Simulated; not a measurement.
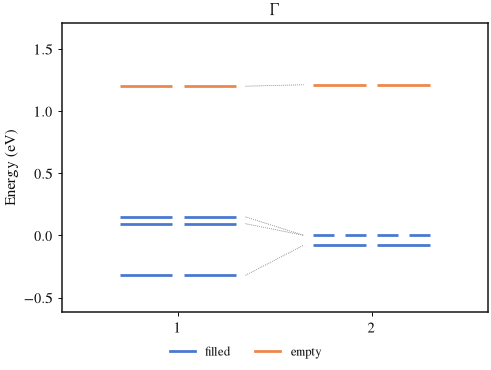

Levels at Γ, each bar one state with spin counted. Zero is the valence top without spin-orbit coupling, and the two sets are aligned on the mean of the six top valence states at Γ.

System: wurtzite CuI, space group P6_3mc, 4 atoms in the cell, relaxed with r2SCAN; a = 4.246 Å, c = 7.001 Å (hexagonal axes). Run without spin-orbit coupling: PBE, built-in PAW set, 12×12×4 k mesh, 420 eV cutoff, Fermi-Dirac smearing of 0.02 eV. Run with it: PBE, built-in PAW set, 12×12×4 k mesh, 420 eV cutoff, Fermi-Dirac smearing of 0.02 eV. Neither carries moments.

**Which column includes spin-orbit coupling?**

Column 1: it splits levels that are degenerate in column 2.

**How does spin-orbit coupling change the valence top at Γ?**

Without it a twofold level lies 0.079 eV above a single one. The coupling mixes them into three pairs, the lower two 0.055 and 0.469 eV under the top one.

**What happens to the direct gaps?**

The vertical gap goes from 1.21 to 1.05 eV at Γ.

**And the smallest gap over all k points computed?**

It narrows from 1.21 eV (valence top at Γ, conduction bottom at Γ) to 1.05 eV.

LDA, GGA and most meta-GGA functionals understate gaps. The usual form of CuI is zincblende.

Run times: of two timed runs behind this (inputs of 4 atoms), the shorter took 43 s of wall time and the longer 3.1 min, on 2 threads (processor not recorded). Among them: PBE single point, 43 s. The program was a development build.
